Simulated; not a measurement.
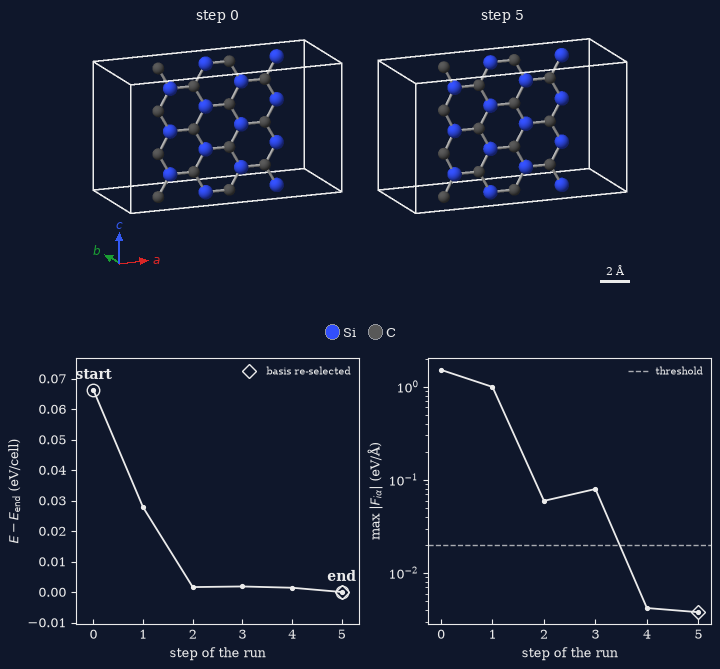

First and last geometry of a relaxation of a wire of composition SiC, with the history of the run. The picture is a ball-and-stick view of the 3 repeat of the cell, with the vacuum cut short, seen slightly off an axis.

Case: zigzag ribbon, 4 formula units a period.

Method: DFT PBE, scalar-relativistic, plane waves, PAW.

Input
```yaml
crystal:
  lattice:
    - [17.9, 0.0, 0.0]
    - [0.0, 9.3, 0.0]
    - [0.0, 0.0, 3.096599039]
  atoms:
    - { symbol: Si, position: [0.3002433197, 0.5, 0.5] }
    - { symbol: Si, position: [0.4500608299, 0.5, 0.0] }
    - { symbol: Si, position: [0.5998783402, 0.5, 0.5] }
    - { symbol: Si, position: [0.7496958504, 0.5, 0.0] }
    - { symbol: C, position: [0.2503041496, 0.5, 0.0] }
    - { symbol: C, position: [0.4001216598, 0.5, 0.5] }
    - { symbol: C, position: [0.5499391701, 0.5, 0.0] }
    - { symbol: C, position: [0.6997566803, 0.5, 0.5] }
basis:
  ecutwfc: 420
kpoints:
  mp_grid: { grid: [1, 1, 17] }
hamiltonian:
  xc: pbe
scf:
  occupations: { method: gaussian, width: 0.05 }
output:
  forces: true
  stress: true
  eigenvalues: true
  populations: true
  write_density: true
  write_potential: true
  elf: true
  volumetric_format: npy
relax:
  adjacent_minimum: "off"
  f_tol: 0.02
  max_steps: 45
  cell: { fix: [a, b, alpha, beta, gamma], stress_tol: 0.03 }
```

Launched with:
```bash
dft run input.yaml --threads 4 --pin off --max-ram 11264MiB --backend cpu --events-out ev --progress --plain --runs-dir out
```

### Read the history and describe the run.

It converged. C5 moves most relative to the centre of the atoms: 0.051 Å. By element the largest moves are C 0.051 Å, Si 0.042 Å. Along the periodic axis the drawn cell goes c 9.290 → 9.378 Å (+1.0 %). Some distances before and after: Si1–C6 1.788 → 1.837 Å, Si1–C5 1.788 → 1.757 Å, Si2–C7 1.788 → 1.805 Å, Si4–C8 1.788 → 1.805 Å. Among the angles between lasting bonds that change: C5–Si1–C5 120.0° → 125.7°, Si1–C5–Si1 120.0° → 125.7°, C5–Si1–C6 120.0° → 117.2°. After 4 accepted moves (5 points after the start) the energy has fallen by 66.2 meV per cell of the calculation. The largest force component goes from 1.5 to 0.0038 eV/Å. At 1 point the geometry stayed and the basis and grid were re-selected for the new cell (energy shift of 1.4 meV per cell of the calculation at most each time).

```json
{"step": "0", "E − E(0), meV/atom": "0.00", "largest force component, eV/Å": "1.5199", "note": ""}
{"step": "1", "E − E(0), meV/atom": "-4.81", "largest force component, eV/Å": "0.9968", "note": ""}
{"step": "2", "E − E(0), meV/atom": "-8.08", "largest force component, eV/Å": "0.0595", "note": ""}
{"step": "3", "E − E(0), meV/atom": "-8.05", "largest force component, eV/Å": "0.0798", "note": ""}
{"step": "4", "E − E(0), meV/atom": "-8.10", "largest force component, eV/Å": "0.0042", "note": ""}
{"step": "5", "E − E(0), meV/atom": "-8.28", "largest force component, eV/Å": "0.0038", "note": "same geometry, new basis"}
```

Limits of the set-up: the k-point mesh may be coarse for a cell with partly filled bands.

A run of the PBE cell relaxation behind this (8 atoms in its input) took 44 s of wall time on 4 threads of Intel Xeon Platinum 8259CL (Skylake/Cascade Lake), with a peak memory of 0.83 GiB. The host was shared with other jobs. The program was a development build.
